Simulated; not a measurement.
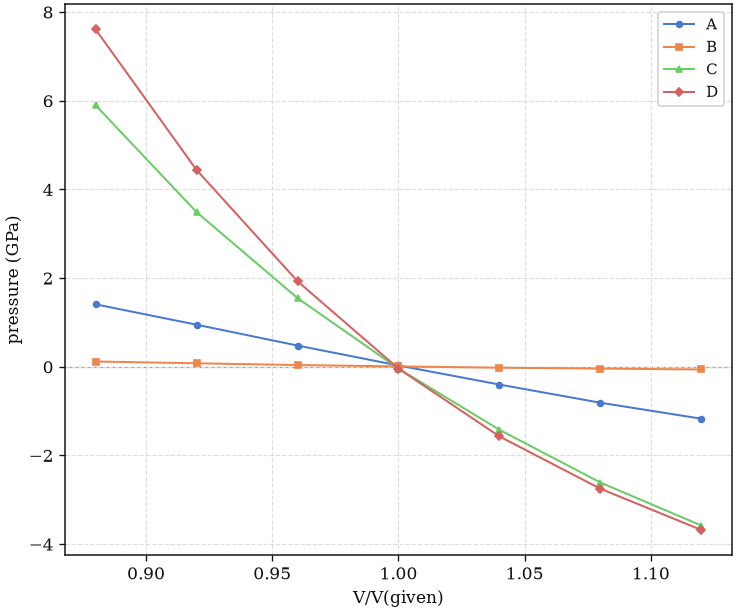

The figure shows the pressure against V/V(given), with one curve for each element, for Cs, Ga, Lu and Zr (all in space group Fd-3m (No. 227)). The labels are replaced by letters.

Computed with an electronic-structure code: plane-wave DFT, scalar-relativistic PAW made under PBE with cores redone for the functional, no dispersion; the given relaxed cell is scaled uniformly, energy at zero smearing counts from the unscaled cell, pressure at the given Fermi-Dirac smearing is positive in compression. Level: PBEsol, no spin polarisation.

wave cutoff 420 eV; smearing width 0.1 eV.

Question: Which letter stands for which compound?

Answer: A: Lu; B: Cs; C: Zr; D: Ga.

Timing: 28 timed runs behind this (PBEsol equation of state) took 1.1 to 5.2 s of wall time each (median 1.9 s), on 2 threads of Arm Neoverse V1 (where recorded). Some shared hosts; development build.
